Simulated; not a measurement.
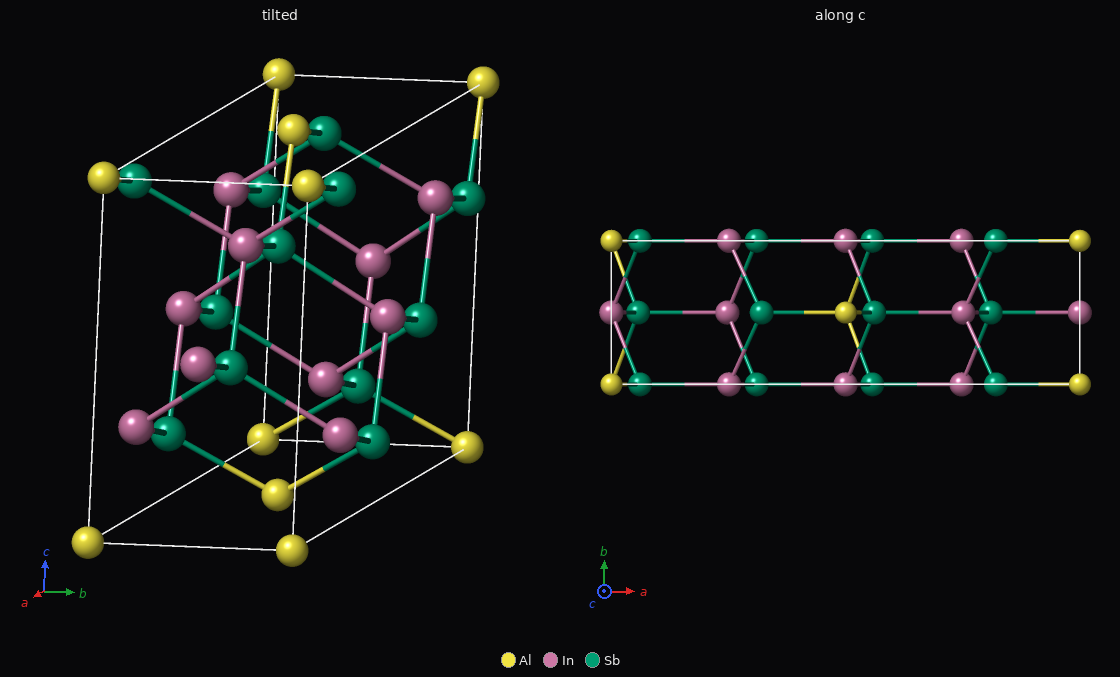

This ball-and-stick model is shown slightly off an axis and along the c axis. The parallelepiped is the conventional unit cell.

AlIn3Sb4, space group Cm (No. 8), a = 15.138 Å, b = 4.568 Å, c = 7.906 Å, α = 90.00°, β = 100.02°, γ = 90.00°. Provenance: a structure type filled with these elements by a generator (whether the compound takes this form wasn't checked). Earlier steps of the study, as a rule a relaxation of our own, may have changed the cell and positions, so they can lie some per cent off the listed ones. It was run through an electronic-structure code as a DFT input.

This one geometry was computed with an electronic-structure code (DFT, plane waves, PAW) at three levels of theory: HSE06, r2SCAN and PBE with spin-orbit coupling. It was relaxed beforehand with r2SCAN.

Question: Which level gives the highest pressure at this volume, and what does that say about its equilibrium volume?

Answer: Highest: PBE with spin-orbit coupling (1.4 GPa), which points to the largest equilibrium volume. Lowest, with the smallest volume: HSE06 (-0.2 GPa) and r2SCAN (0.0 GPa). Levels within 0.5 GPa of each other can't be told apart.

Question: How does the band gap change with the level of theory?

Answer: PBE with spin-orbit coupling: a gap of 0.06 eV, direct; r2SCAN: a gap of 0.46 eV, direct; HSE06: a gap of 0.70 eV, direct.

Question: Collect the results in a table.

Answer:
| level | cutoff (eV) | k-mesh of the run's cell | gap (eV) | pressure (GPa) |
| --- | --- | --- | --- | --- |
| HSE06 | 420 | 4×4×2 | 0.70 | -0.2 |
| r2SCAN | 500 | 6×6×4 | 0.46 | 0.0 |
| PBE with spin-orbit coupling | 420 | 6×6×4 | 0.06 | 1.4 |

Gaps are taken on the k-mesh, the band path or extra points of each run.

Cost: 3 timed runs behind this (inputs of 8 atoms) needed 20 s to 3.3 min of wall time each, on 4 threads of Intel Xeon 6975P-C (Granite Rapids). Of these: r2SCAN single point, 20 s; HSE06 single point, 3.3 min. Launch command: `dft run input.yaml --threads 4 --pin off --max-ram 6451MiB --backend cpu --events-out ev --progress --plain --runs-dir out`. The times give a sense of scale, and aren't a controlled comparison. The hosts were shared with other jobs. The program was a development build.
